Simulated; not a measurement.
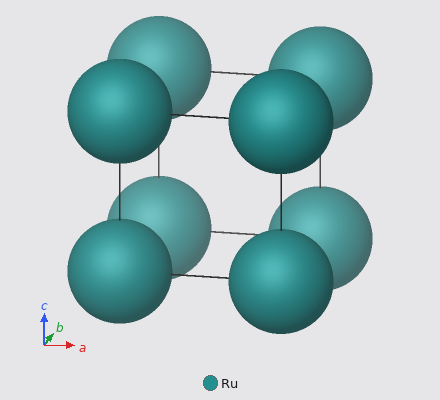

The structure; the drawing may span several cells.

Structure (in its standard cell), the geometry relaxed with DFT, r2SCAN, plane waves (500 eV) with PAW, scalar-relativistic; the starting structure was generated, so it need not be a known form of this composition:

```
CELL_PARAMETERS angstrom
2.49041 0.00000 0.00000
0.00000 2.49041 0.00000
0.00000 0.00000 2.49041
ATOMIC_POSITIONS crystal
Ru 0.00000 0.00000 0.00000
```

**Predict the [111] zone-axis pattern (100 kV, kinematic, B = 0.5 Å²).**

The spots form a hexagonal net with both shortest vectors at d = 1.76 Å, 60.0° apart. They are -1 1 0 and -1 0 1. The pattern has symmetry 6mm. No reflection of this zone is absent.

Strongest reflections with d > 0.80 Å, one of each family (|F|² from tabulated Gaussian fits of the electron scattering factors, times a small damping for the curvature of the Ewald sphere):

| hkl | d (Å) | I (strongest = 100) |
| --- | --- | --- |
| 1 0 -1 | 1.761 | 100 |
| 2 -1 -1 | 1.017 | 23 |
| 2 0 -2 | 0.880 | 14 |

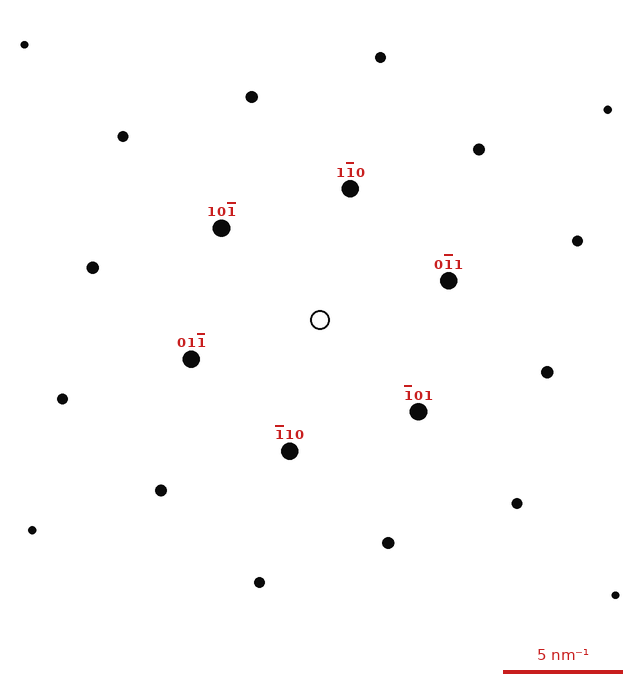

Calculated pattern, seen from the source side with [111] pointing towards the source.

A run of the r2SCAN relaxation behind this took 23 s of wall time on 2 threads of Arm Neoverse V1, with a peak memory of 0.33 GiB. Launch command: `dft run input.yaml --threads 2 --pin off --max-ram 6144MiB --backend cpu --events-out ev --progress --plain --runs-dir out`. The host was shared, so the time is rough. The program was a development build.
